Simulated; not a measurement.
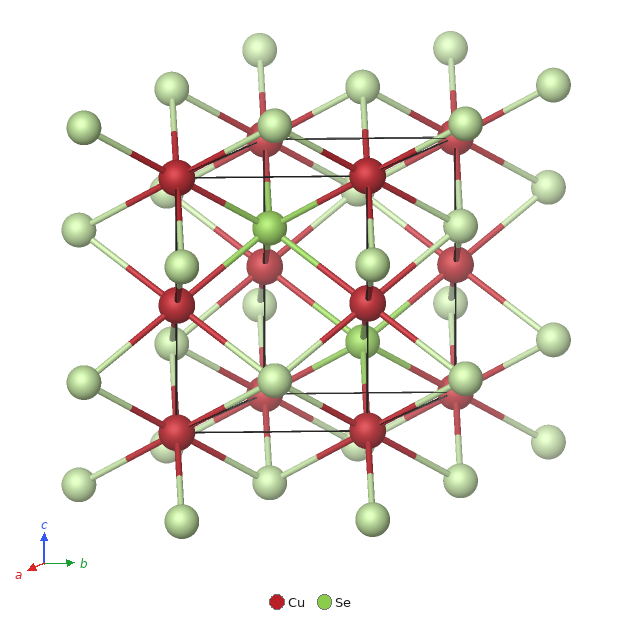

View slightly off an axis, drawn as a ball-and-stick model. The frame is the conventional unit cell; atoms at its boundary are shown with their periodic copies. Outside the box, the atoms bonded to those within are drawn, in fainter colours.

CuSe, nickel arsenide (NiAs) type, space group P6_3/mmc (No. 194), a = 3.870 Å, b = 3.870 Å, c = 5.301 Å, α = 90.00°, β = 90.00°, γ = 120.00°. It goes back to a structure type filled with these elements by a generator (whether the compound takes this form wasn't checked). Earlier steps of the study, as a rule a relaxation of our own, may have changed the cell and positions, so they can lie some per cent off the listed ones. The program was used for an electronic-structure calculation on it.

This one geometry was computed with an electronic-structure code (DFT, plane waves, PAW) at five levels of theory: PBE, r2SCAN, PBE with spin-orbit coupling, PBEsol and LDA.

Which level gives the highest pressure at this volume, and what does that say about its equilibrium volume?

Highest: PBE (0.0 GPa) and PBE with spin-orbit coupling (0.1 GPa), which points to the largest equilibrium volume. Lowest, with the smallest volume: LDA (-8.1 GPa). Levels within 0.5 GPa of each other can't be told apart.

How does the band gap change with the level of theory?

All levels give a metal.

Collect the results in a table.

| level | cutoff (eV) | k-mesh of the run's cell | gap (eV) | pressure (GPa) |
| --- | --- | --- | --- | --- |
| PBE | 420 | 10×10×6 | metal | 0.0 |
| r2SCAN | 500 | 10×10×6 | metal | -2.1 |
| PBE with spin-orbit coupling | 420 | 10×10×6 | metal | 0.1 |
| PBEsol | 420 | 10×10×6 | metal | -5.1 |
| LDA | 420 | 10×10×6 | metal | -8.1 |

Gaps are taken on the k-mesh, the band path or extra points of each run.

Wall-clock times with 4 atoms in the input: PBE single point, 4 s; LDA single point, 11 s; PBEsol single point, 12 s; r2SCAN single point, 76 s; PBE single point with spin-orbit coupling, 2.5 min. They ran on 2 threads of Arm Neoverse V1. Launch command: `dft run input.yaml --threads 2 --pin off --max-ram 2662MiB --backend cpu --events-out ev --progress --plain --runs-dir out`. Each time covers all that its run computed. The hosts were shared, and the program was a development build.
